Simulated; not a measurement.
# ZnCdS₂: single-point calculation

System: ZnCdS₂ (R3m, 4 atoms in the cell).
Method: DFT, r2SCAN, plane waves, PAW.

The structure was built on a prototype by a generator; it need not be a known phase. The run did not end well. The geometry comes from this level: r2SCAN. Figures and captions count atoms from 1; the log counts them from 0 in places.

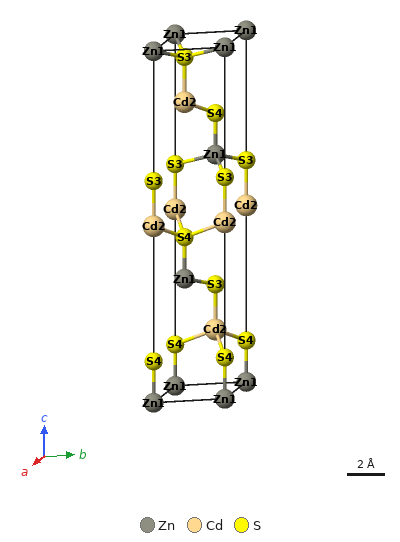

**Figure 1.** The structure as given in the input (ball-and-stick view of the cell 3 times as large as that of the calculation, set on its symmetry axes, seen slightly off an axis; atoms are numbered from 1 in the order of the input). Near neighbours in the crystal (not all of them lie inside the picture): Zn has 4 S at 2.32 to 2.40 Å; Cd has 4 S at 2.50 to 2.53 Å; S has 1 Cd at 2.53 Å and 3 Zn at 2.40 Å; S has 3 Cd at 2.50 Å and 1 Zn at 2.32 Å.

Input file
```yaml
crystal:
  lattice:
    - [1.9835785157, 1.14521959, 6.5659182919]
    - [-1.9835785157, 1.14521959, 6.5659182919]
    - [0.0, -2.29043918, 6.5659182919]
  atoms:
    - { symbol: Zn, position: [1.0002128676, 0.0002128676, 0.0002128676] }
    - { symbol: Cd, position: [0.4979952497, 0.4979952497, 0.4979952497] }
    - { symbol: S, position: [0.3694370196, 0.3694370196, 0.3694370196] }
    - { symbol: S, position: [0.8823548631, 0.8823548631, 0.8823548631] }
kpoints:
  mp_grid: { grid: [6, 6, 6] }
hamiltonian:
  xc: r2scan
scf:
  occupations: { method: fixed }
dielectric: {}
```

Launched with:
```bash
dft run input.yaml --threads 2 --pin off --max-ram 2211MiB --backend cpu --events-out ev --progress --plain --runs-dir out
```

Output
```
Engine: dft, x86_64-unknown-linux-gnu
Pseudopotentials: kind: paw
Pseudopotential: Zn, paw, valence charge 12, recommended cutoff 500 eV (meta_gga), Zn.paw
Pseudopotential: Cd, paw, valence charge 20, recommended cutoff 500 eV (meta_gga), Cd.paw
Pseudopotential: S, paw, valence charge 6, recommended cutoff 500 eV (meta_gga), S.paw
Functional definition: r2SCAN
  parameter k0 = 0.174
  parameter k1 = 0.065
  parameter a1 = 4.9479
  exchange = r2scan_x(k0 = k0, k1 = k1, a1 = a1)
  correlation = r2scan_c
Crystal: 4 atoms, lattice volume = 89.492 Å³
Basis set: ecut = 500 eV, 2279 PW (Γ), exchange–correlation on 216×216×216 points (64 copies of the dense FFT grid, shifted against one another)
Bands: 27, of which v1, the nominal top of the filled ones, is band 22 counted from 1 (21 counted from 0)
Symmetry: 6 space group operations
k-points: 68 of 216 (irreducible under 2 space group operations, time reversal used)
Non-local potential: Zn, projectors of the file, l = 0: 2, l = 1: 2, l = 2: 3, l = 3: 1
Non-local potential: Cd, projectors of the file, l = 0: 3, l = 1: 2, l = 2: 2, l = 3: 1
Non-local potential: S, projectors of the file, l = 0: 2, l = 1: 2, l = 2: 2
PAW form: soft (Blöchl's): semilocal exchange-correlation on the pseudo side does not see the compensation charge
PAW frozen core: Zn, regenerated for the run's functional (the file was generated under x = pbe(κ = 0.804, μ = 0.2195149727645171), c = pbe(β = 0.06672455060314922))
PAW frozen core: Cd, regenerated for the run's functional (the file was generated under x = pbe(κ = 0.804, μ = 0.2195149727645171), c = pbe(β = 0.06672455060314922))
PAW frozen core: S, regenerated for the run's functional (the file was generated under x = pbe(κ = 0.804, μ = 0.2195149727645171), c = pbe(β = 0.06672455060314922))
PAW one-centre angular grid: Zn, 590 points (default); XC on 261 of its mesh's 2673 points in the sphere
PAW one-centre angular grid: Cd, 590 points (default); XC on 160 Gauss nodes
PAW one-centre angular grid: S, 302 points (default); XC on 160 Gauss nodes
Initial density: superposition of atomic densities (neutral atoms: chi_scale 0, normalization atom), corrected by the library's trained network
Initial wavefunctions: pseudopotential atomic-orbital guess
Functional: x = r2scan, c = r2scan; τ floored in thin density (d = 2e-4 eV/Å³)
SCF iter   1: F=—  HF=-13408.913021 eV  |F-HF|=—  |Δ(HF+E_count)|=         —  Δρ=1.13e-2  dr2=5.73e-2  dr2_τ=2.23e-2  ethr=1.77e-3  ⟨swp⟩=4.9  Hψ=6745  notcnv=0  defer=184
preconditioner: auto → Resta (q_TF=auto, 2.424 Å⁻¹)  ε∞=4.9  [insulator: Δε(μ)=1.788 eV  Ē_g=11.857 eV  n_scr=22 (ndim 8)  ℏωp=23.6 eV  f_vac=0.079  ε∞_Penn≈4.9]
SCF iter   2: F=—  HF=-13408.922405 eV  |F-HF|=—  |Δ(HF+E_count)|=   9.38e-3  Δρ=2.99e-3  dr2=4.21e-3  dr2_τ=6.97e-4  ethr=1.30e-4  ⟨swp⟩=2.0  Hψ=3265  notcnv=0  defer=204
SCF iter   3: F=—  HF=-13408.921360 eV  |F-HF|=—  |Δ(HF+E_count)|=   1.05e-3  Δρ=2.78e-3  dr2=3.34e-3  dr2_τ=1.82e-4  ethr=9.56e-6  ⟨swp⟩=2.0  Hψ=2720  notcnv=0  defer=204
SCF iter   4: F=—  HF=-13408.921552 eV  |F-HF|=—  |Δ(HF+E_count)|=   1.93e-4  Δρ=1.10e-3  dr2=6.16e-4  dr2_τ=3.15e-5  ethr=7.58e-6  ⟨swp⟩=2.0  Hψ=1904  notcnv=0  defer=204
SCF iter   5: F=—  HF=-13408.921621 eV  |F-HF|=—  |Δ(HF+E_count)|=   6.91e-5  Δρ=2.58e-4  dr2=4.65e-5  dr2_τ=3.11e-6  ethr=1.40e-6  ⟨swp⟩=2.5  Hψ=3297  notcnv=0  defer=180
SCF iter   6: F=—  HF=-13408.921620 eV  |F-HF|=—  |Δ(HF+E_count)|=   1.21e-6  Δρ=6.08e-5  dr2=3.75e-6  dr2_τ=7.15e-8  ethr=1.06e-7  ⟨swp⟩=2.4  Hψ=3003  notcnv=0  defer=68
SCF iter   7: F=—  HF=-13408.921549 eV  |F-HF|=—  |Δ(HF+E_count)|=   7.11e-5  Δρ=1.45e-5  dr2=2.48e-7  dr2_τ=6.70e-9  ethr=8.53e-9  ⟨swp⟩=2.0  Hψ=2836  notcnv=0  defer=68
SCF iter   8: F=—  HF=-13408.921549 eV  |F-HF|=—  |Δ(HF+E_count)|=   7.36e-8  Δρ=3.79e-6  dr2=1.55e-8  dr2_τ=6.36e-10  ethr=5.63e-10  ⟨swp⟩=2.9  Hψ=3002  notcnv=0  defer=68
SCF iter   9: F=—  HF=-13408.921549 eV  |F-HF|=—  |Δ(HF+E_count)|=   8.32e-9  Δρ=1.15e-6  dr2=9.39e-10  dr2_τ=4.09e-11  ethr=3.52e-11  ⟨swp⟩=2.5  Hψ=2922  notcnv=0  defer=68
SCF iter  10: F=-13408.921549 eV  HF=-13408.921549 eV  |F-HF|=9.09e-12  |Δ(HF+E_count)|=  4.77e-10  Δρ=2.57e-7  dr2=8.05e-11  dr2_τ=7.99e-12  ethr=1.00e-12  ⟨swp⟩=8.1  Hψ=8071  notcnv=0
SCF 1 converged in 10 iterations: F = -13408.921549 eV  dr2 = 8.05e-11
  greatest PAW one-centre occupation: 1.001 electrons in one spin orbital (limit 2), on the Cd atom at site 1 (counted from 0), in its partial waves of l = 1
NSCF: frozen V_eff on 5 k-points
DFPT response loops at Γ: preconditioner auto → Resta (q_TF=auto, 2.424 Å⁻¹)  ε∞=5.7 (no band partly filled); β = 1.00, the filter's whole step (`scf.mixing.beta` (0.50) is not read by the response loops at its default; to damp them type it under 1.00, their step now; it binds the ground state too); Broyden in place of MSR1
── the response to a field inside a basis, on 10×10×10 k-points: an SCF that follows is theirs, and a resumed run solves both again ──
Bands: 23, of which v1, the nominal top of the filled ones, is band 22 counted from 1 (21 counted from 0)
k-points: 110 of 1000 (time reversal used)
Initial density: handed on by an earlier stage of this run
Initial wavefunctions: pseudopotential atomic-orbital guess (no wavefunctions were taken with the density)
Eigensolver: Dense (110 Hₖ)
SCF iter   1: F=—  HF=-13408.903627 eV  |F-HF|=—  |Δ(HF+E_count)|=         —  Δρ=1.69e-4  dr2=8.28e-6  dr2_τ=1.37e-5  ethr=1.00e-1
preconditioner: auto → Resta (q_TF=auto, 2.424 Å⁻¹)  ε∞=6.5  [insulator: Δε(μ)=1.879 eV  Ē_g=10.076 eV  n_scr=22 (ndim 8)  ℏωp=23.6 eV  f_vac=0.075  ε∞_Penn≈6.5]
Step cancelled. What follows is not a result of the run: it is the report of the run's own solve, on kpoints, which converged after 10 SCF iterations.
Free energy (F): -13408.921549 eV
Harris-Foulkes:  -13408.921549 eV  (|F-HF|=9.09e-12)
Internal energy: -13408.921549 eV  (E = F + TS)
E sigma→0 (E₀):  -13408.921549 eV
Fermi energy:    6.169447 eV
--- Per-component energies (eV) ---
  E_band       = -539.949430
  E_kinetic    = 849.091492
  E_local      = -6156.990187  (includes V_loc(G=0)·N_el)
  E_nonlocal   = 710.266307
  E_hartree    = 2750.202771
  E_xc         = -475.424279
  E_vxc        = -487.996662  (∫ρ·V_xc dr)
  E_paw        = -7176.419861  (= ΣΔE_a)
  E_vpaw       = -983.751578  (= ΣTr[D̂ρ^β])
  E_aug_tail   = -0.000042  (compensation charges beyond the density's cutoff)
  E_vtau       = 29.025643  (kinetic-family band-sum trace: ∫τ·v_τ [+ j·A + Jᵃ·Aᵃ] dr)
  E_ewald      = -3908.680827
  E_core_change = -0.966923  (= ΣΔE_core)
  E_smearing   = -0.000000  (= −TS)
  E_closure    = 0.000000  (closes the sum)
  Σ components = -13408.921549   (vs F -13408.921549, Δ=0.00e0)
--- Band table (eV; the first three rows and the last of 68) ---
  k-point 0: bands = ["-97.9849", "-58.1513", "-58.1513", "-58.1406", "-7.1284", "-6.4078", "-1.8529", "-1.8529", "-1.6163", "-1.4146", "-1.4146", "-0.2522", "-0.2522", "0.0659", "0.1221", "0.1221", "1.1627", "5.1842", "5.1842", "5.9852", "6.1694", "6.1694", "7.9941", "9.7981", "12.8498", "12.9163", "12.9163"]
  k-point 1: bands = ["-97.9849", "-58.1516", "-58.1514", "-58.1406", "-6.9832", "-6.3536", "-1.8025", "-1.7937", "-1.5829", "-1.4268", "-1.4077", "-0.2390", "-0.2128", "0.0510", "0.1220", "0.1280", "1.4269", "4.1306", "4.9103", "4.9460", "5.7671", "5.8382", "9.1746", "10.7031", "12.3478", "12.7829", "13.4799"]
  k-point 2: bands = ["-97.9849", "-58.1521", "-58.1515", "-58.1406", "-6.6447", "-6.2719", "-1.7186", "-1.6901", "-1.4798", "-1.3894", "-1.3684", "-0.1861", "-0.1396", "0.0458", "0.1336", "0.1954", "1.7762", "2.9888", "3.3157", "4.5274", "4.9619", "5.2363", "10.3263", "11.0233", "11.8441", "12.7985", "13.7311"]
  k-point 67: bands = ["-97.9849", "-58.1513", "-58.1513", "-58.1406", "-6.9419", "-6.6214", "-1.8503", "-1.8503", "-1.7589", "-1.4105", "-1.4105", "-0.2622", "-0.2622", "-0.2473", "0.1180", "0.1180", "3.2461", "3.4383", "5.3827", "5.3827", "5.9185", "5.9185", "9.3457", "9.9707", "12.1699", "13.1866", "13.1866"]
End of that report.
Error: SIGTERM received: cancelled by the caller after 1 completed SCF iterations
```

Outcome

```json
{"quantity": "outcome", "value": "stopped at the time limit"}
{"quantity": "space group (tolerance 0.01 Å)", "value": "R3m (160)"}
{"quantity": "hardware", "value": "2 threads of Intel Xeon @ 2.50GHz (Skylake/Cascade Lake), 189 GiB of memory available, shared host"}
{"quantity": "wall time", "value": "7.2 min (CPU time 14 min)"}
{"quantity": "peak memory", "value": "2.1 GiB"}
```

The run was cut off by its time limit, so the output is incomplete.
